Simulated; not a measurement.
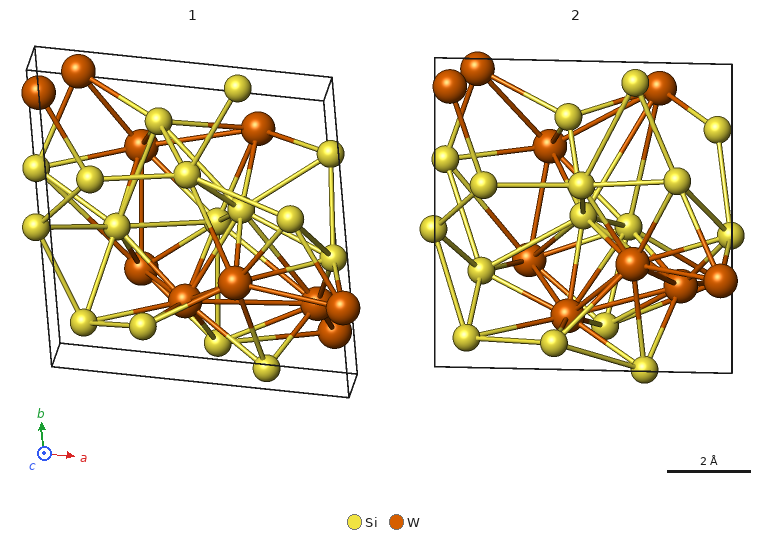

Two geometries of an amorphous cell of composition Si5W3 (coarse preliminary run), drawn at one scale. One is the start of a relaxation, the other its converged end. A ball-and-stick model of the cell of the calculation (origin shifted), seen along the c axis.

Method: DFT PBE, scalar-relativistic, plane waves, PAW. Set-up: plane-wave cutoff 420 eV; k-point mesh 2 × 2 × 2; occupations gaussian; smearing width 0.1 eV; mesh shifted by (0.5, 0.5, 0.5); no spin polarisation; cell and atoms relaxed; force threshold 0.04 eV/Å; at most 70 steps.

Q: Which of the two is the end point?

A: Structure 1 is the relaxed one. Case: the last frame of the dynamics. After 16 accepted moves (18 points after the start) the energy has fallen by 8.771 eV per cell of the calculation. The largest force component goes from 1.9 to 0.033 eV/Å. Pressure: −6.46 GPa at the start and 0.05 GPa at the end. The line search rejected the trial step at point 14 of the run, counted from 0. At 1 point the geometry stayed and the basis and grid were re-selected for the new cell (energy shift of less than 0.05 meV per cell of the calculation at most each time). The atom that moves furthest relative to the cell is a Si atom (1.34 Å along [3 1 1]). By element the largest moves are Si 1.34 Å, W 0.75 Å. Cell: a 7.205 → 7.244 Å (+0.6 %), b 7.492 → 7.269 Å (−3.0 %), c 7.497 → 7.154 Å (−4.6 %), α 87.5° → 78.6°, β 89.9° → 87.3°, γ 91.3° → 100.6°. Volume −10.5 %. Near-neighbour distances that change, for instance: Si–W 4.324 → 2.777 Å, Si–Si 4.080 → 2.635 Å, Si–Si 4.417 → 2.976 Å, Si–W 2.954 → 4.382 Å. New near contacts form, among them: Si–W (3.96 → 2.56 Å), W–W (3.57 → 2.81 Å), W–W (3.76 → 3.05 Å), W–W (3.89 → 3.18 Å). Near contacts open, among them: W–W (2.93 → 3.94 Å). Bond angles that change, for instance: Si–Si–W 120.7° → 58.1°, Si–Si–W 71.2° → 128.9°, Si–Si–W 83.8° → 136.9°. The run took 11 min on 2 threads of AMD EPYC (Zen 3), on a shared host, peak memory 0.86 GiB.

Limits of the set-up: the periodic images lie only 7.2 Å apart, so the values are limited by the cell's size.
